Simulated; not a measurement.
```cif
data_structure
_symmetry_space_group_name_H-M 'P 1'
_symmetry_Int_Tables_number 1
_cell_length_a 3.7991
_cell_length_b 3.7991
_cell_length_c 9.4976
_cell_angle_alpha 90.000
_cell_angle_beta 90.000
_cell_angle_gamma 120.000
_cell_volume 118.71
loop_
_atom_site_label
_atom_site_type_symbol
_atom_site_fract_x
_atom_site_fract_y
_atom_site_fract_z
_atom_site_occupancy
Zn1 Zn 0.66667 0.33333 0.00494 1
Ni1 Ni 0.66667 0.33333 0.30722 1
Zn2 Zn 0.00000 0.00000 0.15872 1
Ni2 Ni 0.00000 0.00000 0.40412 1
Zn3 Zn 0.33333 0.66667 0.50494 1
Ni3 Ni 0.33333 0.66667 0.80722 1
Zn4 Zn 0.00000 0.00000 0.65872 1
Ni4 Ni 0.00000 0.00000 0.90412 1
```

Space group P6₃mc; a generated structure, not necessarily the stable one; computed without spin polarisation.

The calculation used an electronic-structure code, DFT PBE, scalar-relativistic, plane waves, PAW.

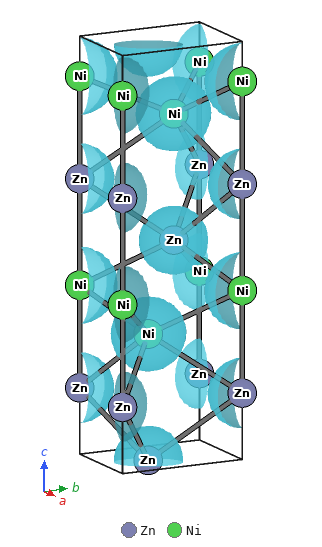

ZnNi. Isosurface of the valence pseudo-density at 0.8 e/Å³ (cyan), seen slightly off an axis. Sticks mark near contacts.

The density is the valence pseudo-density of a PAW calculation; it isn't the true density close to the nuclei.

What does this surface tell about the bonding?

At this value the density breaks into separate islands; it holds about 80 % of the electrons treated as valence (semicore included). It bridges none of the near contacts. It is pinched off along the shortest Zn–Ni (2.33 Å), Ni–Ni (2.38 Å), Zn–Zn (2.64 Å) and Zn–Ni (2.39 Å) contacts. On the grid the lowest density along these lines, outside the cores, is 0.4 e/Å³ (Zn–Ni, 2.33 Å), 0.39 e/Å³ (Ni–Ni, 2.38 Å), 0.24 e/Å³ (Zn–Zn, 2.64 Å) and 0.35 e/Å³ (Zn–Ni, 2.39 Å).

A run of the PBE cell relaxation behind this (8 atoms in its input) took 7.7 min of wall time on 2 threads of Intel Xeon Platinum 8488C (Sapphire Rapids). Launch command: `dft run input.yaml --threads 2 --pin off --max-ram 4096MiB --backend cpu --events-out ev --progress --plain --runs-dir out`. The host was shared, and the program was a development build.
